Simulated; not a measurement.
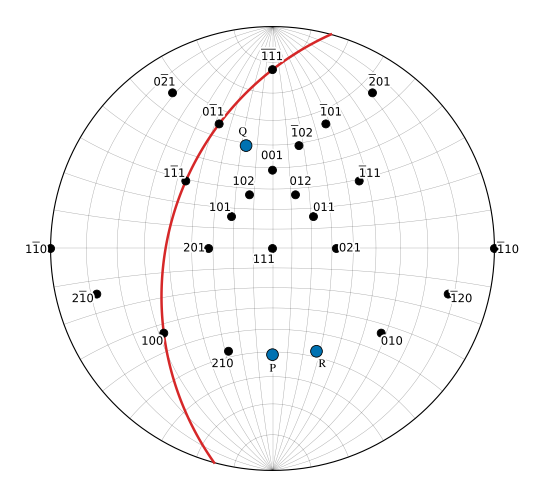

Stereographic projection of plane normals (upper hemisphere) centred on (1 1 1). Crystal: H2Se, the end point of a relaxation with DFT PBE, scalar-relativistic, plane waves, PAW; the starting structure was generated, so it need not be a known form of this composition. Geometry calculated from the standardised cell; symmetry tolerance 0.002 Å.

a = 5.299 Å, b = 5.299 Å, c = 3.020 Å, α = 90.00°, β = 90.00°, γ = 90.00°.

**Index the poles marked P, Q, R.**

P is (1 1 0), 51.1° from the centre; Q is (0 −1 2), 51.2° from the centre; R is (1 2 0), 53.5° from the centre.

**Which zone does the coloured great circle trace?**

The zone [0 1 1]: its poles satisfy k + l = 0.

**What is the angle between the normals of (0 0 1) and (0 −2 1), and what are their d_hkl = 1/|g|?**

48.7°; d = 3.020 Å and 1.992 Å.

A run of the PBE cell relaxation behind this (6 atoms in its input) took 9.6 s of wall time on one thread of AMD EPYC 9R45 (Zen 5), with a peak memory of 0.53 GiB. The host was shared, so the time is rough. The program was a development build.
